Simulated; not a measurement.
System: ZnSe, space group F-43m (No. 216) (cell built by us, not taken from a database).

Input file:
```
crystal:
  lattice:
    - [0.0, 2.8663585237, 2.8663585237]
    - [2.8663585237, 0.0, 2.8663585237]
    - [2.8663585237, 2.8663585237, 0.0]
  atoms:
    - { symbol: Zn, position: [0.0, 0.0, 0.0] }
    - { symbol: Se, position: [0.75, 0.75, 0.75] }
basis:
  ecutwfc: 420
kpoints:
  mp_grid: { grid: [8, 8, 8] }
hamiltonian:
  xc: pbe
scf:
  occupations: { method: fixed }
output:
  forces: true
  stress: true
  eigenvalues: true
  polarization: {}
elastic:
  mode: relaxed_ion
  stencil: two_point
```

Run as:
```bash
dft run input.yaml --threads 1 --pin off --max-ram 2560MiB --backend cpu --events-out ev --progress --plain --runs-dir out
```

Computed with an electronic-structure code: proper piezoelectric stress tensor of an insulator from Berry phases at small strains, Voigt columns xx yy zz yz xz xy, Cartesian axes of the cell vectors; plane waves with PAW datasets, Γ-centred k mesh. Level: PBE, no spin polarisation.

wave cutoff 420 eV; k mesh 8×8×8; occupations fixed; pressure 0 GPa; ions relaxed; strain amplitude 0.002.

What does the calculation give for the piezoelectric tensor e in Voigt notation?

The largest components, equal in size at 0.086 C/m², are e14, e25 and e36. Three components exceed 1 % of the largest: e14 = 0.086, e25 = 0.086, e36 = 0.086 C/m².

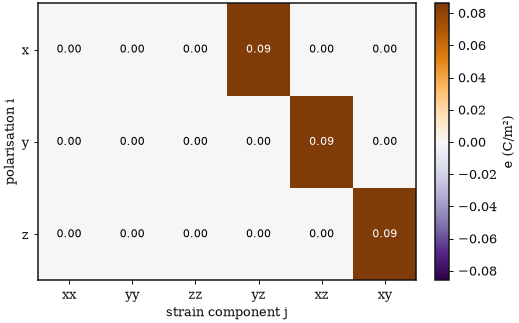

Run time: the PBE elastic-constant run behind this (2 atoms in its input) took 1.8 min of wall time on one thread of Arm Neoverse V1, with a peak memory of 0.52 GiB. The host was shared, and the program was a development build.
